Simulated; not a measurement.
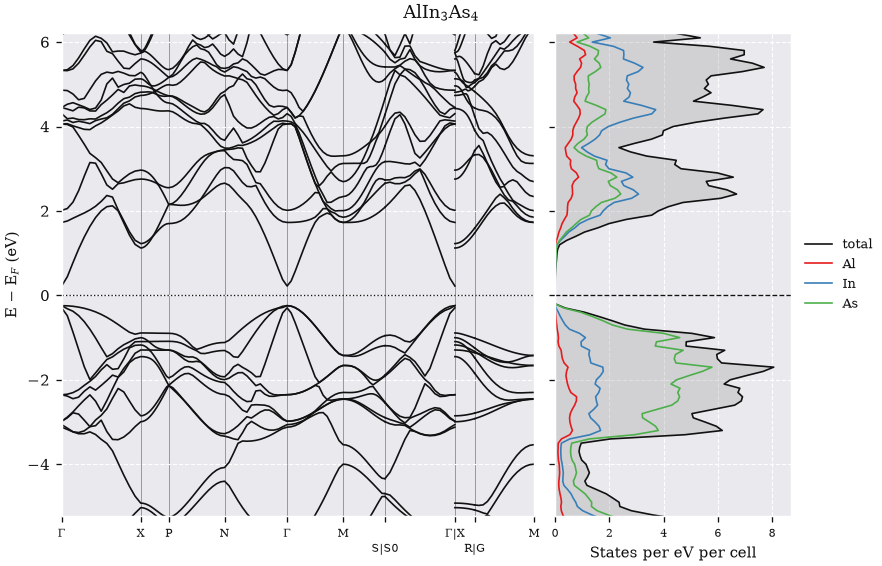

Band structure and density of states. Energies are counted from the Fermi level. The partial curves are projected on Löwdin-orthogonalised atomic shells.

System: AlIn₃As₄, space group I-42m, 8 atoms in the cell.

```cif
data_structure
_symmetry_space_group_name_H-M 'I-42m'
_symmetry_Int_Tables_number 121
_cell_length_a 6.0645
_cell_length_b 6.0645
_cell_length_c 12.1188
_cell_angle_alpha 90.000
_cell_angle_beta 90.000
_cell_angle_gamma 90.000
_cell_volume 445.70
loop_
_atom_site_label
_atom_site_type_symbol
_atom_site_symmetry_multiplicity
_atom_site_Wyckoff_symbol
_atom_site_fract_x
_atom_site_fract_y
_atom_site_fract_z
_atom_site_occupancy
Al1 Al 2 a 0.00000 0.00000 0.00000 1
In1 In 4 d 0.50000 0.00000 0.25000 1
In2 In 2 b 0.50000 0.50000 0.00000 1
As1 As 8 i 0.73672 0.73672 0.38043 1
```

Level of theory: DFT r2SCAN, scalar-relativistic, plane waves, PAW, no spin polarisation, 10×10×10 k mesh, 500 eV cutoff, Gaussian smearing of 0.1 eV.

**Is there a gap? Give its size, its kind and where the band edges lie.**

The material is gapped. The gap along this path is 0.46 eV and direct: both edges lie at Γ.

**What are the direct gaps at N, P and X?**

The direct gaps are 3.77 eV at N, 2.60 eV at P and 2.01 eV at X.

The structure is an invented one, so it need not be a known or stable phase.

Timing: the r2SCAN single point behind this (8 atoms in its input) took 2.1 min of wall time on 4 threads of Intel Xeon 6975P-C (Granite Rapids), with a peak memory of 3.2 GiB. The command was `dft run input.yaml --threads 4 --pin off --max-ram 8192MiB --backend cpu --events-out ev --progress --plain --runs-dir out`. The host was shared with other jobs. The program was a development build.
